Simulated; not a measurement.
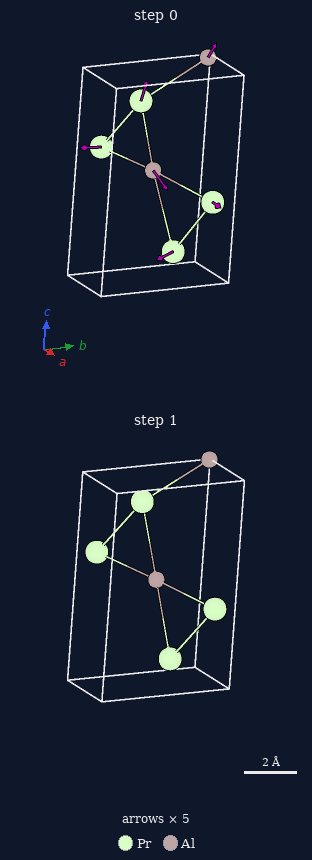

The structure of a crystal of Pr2Al (a generated structure, set up in P1) (coarse preliminary run) before (top) and after (bottom) a relaxation, at one scale. The purple arrows give the displacements (the part carried along by the change of the cell is left out), 5 times their true length.

The picture is a ball-and-stick view of the cell of the calculation, reduced to other axes, seen slightly off an axis. Lengths and directions refer to the drawn axes.

All numbers below come from DFT PBE, scalar-relativistic, plane waves, PAW; 4f electrons in the core of a trivalent norm-conserving potential.

Input
```yaml
crystal:
  lattice:
    - [-3.6728825601, 0.0685515286, -3.7412502396]
    - [-3.6157722292, -3.5324640814, 0.0114411977]
    - [-7.4077611303, 3.6972395557, 3.7346947212]
  atoms:
    - { symbol: Pr, position: [0.6435605117, 0.5786643972, 0.1375171301] }
    - { symbol: Pr, position: [0.1671328003, 0.1286703765, 0.6147842284] }
    - { symbol: Pr, position: [0.8614067786, 0.8768080011, 0.3847743544] }
    - { symbol: Pr, position: [0.3703447829, 0.3867252256, 0.8543075183] }
    - { symbol: Al, position: [-0.0248849428, 0.0116353303, -0.0131006642] }
    - { symbol: Al, position: [0.4824400692, 0.5174966693, 0.521717433] }
basis:
  ecutwfc: 660
kpoints:
  mp_grid: { grid: [6, 6, 6] }
hamiltonian:
  xc: pbe
  pseudopotentials:
    kind: paw
    paw: { Pr: "pseudopotentials/pbe/nc/lanthanide_3plus/Pr.nc.paw" }
scf:
  occupations: { method: gaussian, width: 0.2 }
  lower_state_search: "off"
output:
  forces: true
  stress: true
  eigenvalues: true
relax:
  adjacent_minimum: "off"
  f_tol: 0.025
  max_steps: 60
  cell: { stress_tol: 0.25 }
```

Run as
```bash
dft run input.yaml --threads 1 --pin off --max-ram 2560MiB --backend cpu --events-out ev --progress --plain --runs-dir out
```

What changed between the two?

Answer. The run was cut off at its time limit before it had confirmed the relaxation, so the last structure need not be the relaxed one. The largest moves relative to the cell, 0.20 Å, are those of Pr2 and Al6. Al6 goes along [1 2 −2]. By element the largest moves are Al 0.20 Å, Pr 0.20 Å. The drawn cell changes as follows: a 5.055 → 5.176 Å (+2.4 %), b 5.201 → 5.211 Å (+0.2 %), c 8.973 → 9.020 Å (+0.5 %), β 74.9° → 74.5°, γ 61.5° → 60.8°; the volume changes by +2.3 %. Near-neighbour distances that change, for instance: Pr4–Al6 2.843 → 3.192 Å, Pr1–Al5 3.513 → 3.232 Å, Pr2–Pr3 3.461 → 3.736 Å, Pr1–Pr4 3.924 → 3.659 Å. The space group stays P1 (No. 1). The energy falls by 0.568 eV per cell of the calculation in 1 geometry step. Largest force component: 1.4 eV/Å at the start, 0.2 eV/Å at the end. Pressure: 1.94 GPa at the start and 0.17 GPa at the end.

The PBE cell relaxation behind this (6 atoms in its input) was stopped at its time limit after 9.3 min of wall time on one thread of Intel Xeon at 2.5 GHz (Skylake/Cascade Lake), with a peak memory of 1.2 GiB. The host was shared with other jobs. The program was a development build.
